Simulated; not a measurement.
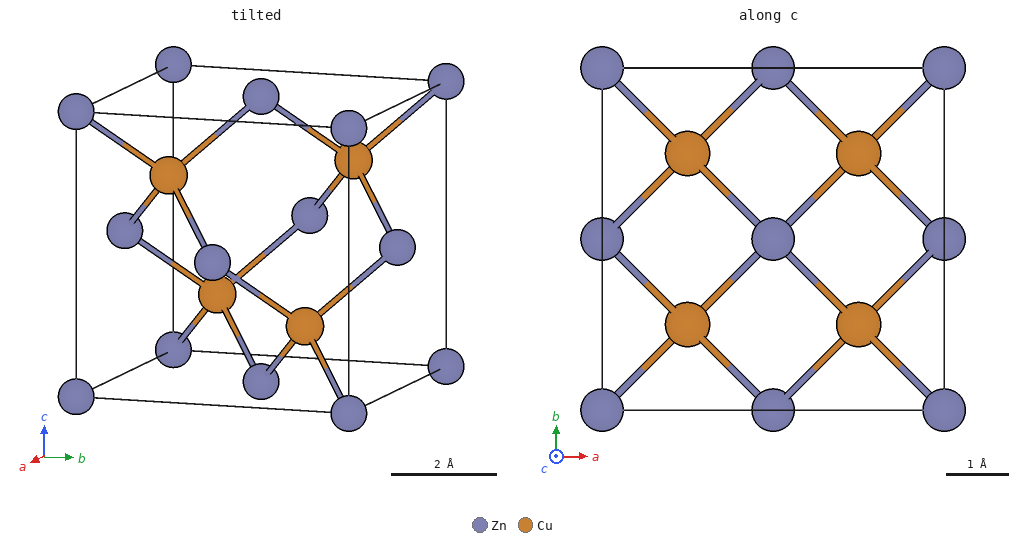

The image is a ball-and-stick drawing of a crystal, viewed slightly off an axis and along the c axis. One conventional unit cell is framed, with atoms on its boundary repeated. Cell: a = 5.55 Å, b = 5.55 Å, c = 5.55 Å, α = 90.00°, β = 90.00°, γ = 90.00°.

It derives from a structure type filled with these elements by a generator (whether the compound takes this form wasn't checked). Earlier steps of the study may have refined or changed the cell and positions. It went into a calculation with the program.

Question: What is this?

Answer: The material is ZnCu. Its lattice is face-centred cubic, its space group F-43m (No. 216). This arrangement goes by the name zinc blende (sphalerite type). It has 8 atoms to the cell (4 Zn, 4 Cu). The Zn atoms are each bonded to four Cu in a tetrahedral arrangement at about 2.4 Å. About every Cu there are four Zn in a tetrahedral arrangement at about 2.4 Å. The bonds build a three-dimensional framework.

All computed values are from DFT PBE, scalar-relativistic, plane waves, PAW. Settings: 420 eV cutoff, k-points about 0.11 Å⁻¹ apart, Gaussian smearing of 0.1 eV, no spin polarisation.

Question: Is it conducting or gapped at this level?

Answer: No gap: in this calculation bands cross the Fermi level.

Question: Give the Bader charge of each element.

Answer: Zn +0.16 e; Cu -0.16 e.

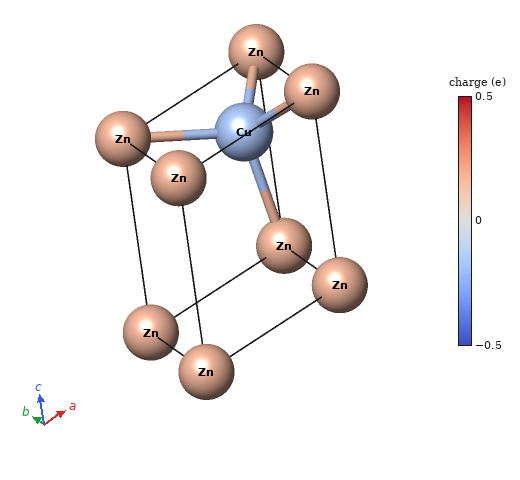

The atoms coloured by those charges. The run's cell of 2 atoms is drawn, so axes and origin can differ from the first picture.

Question: Are forces and stress small enough to call this relaxed?

Answer: Yes. All forces vanish to within 0.01 eV/Å. The pressure is 0.0 GPa, close to zero.

Run time: the PBE single point behind this (2 atoms in its input) needed 59 s of wall time on one thread of Arm Neoverse V2, with a peak memory of 0.53 GiB. Launch command: `dft run input.yaml --threads 1 --pin off --max-ram 2048MiB --backend cpu --events-out ev --progress --plain --runs-dir out`. The host was shared, and the program was a development build.
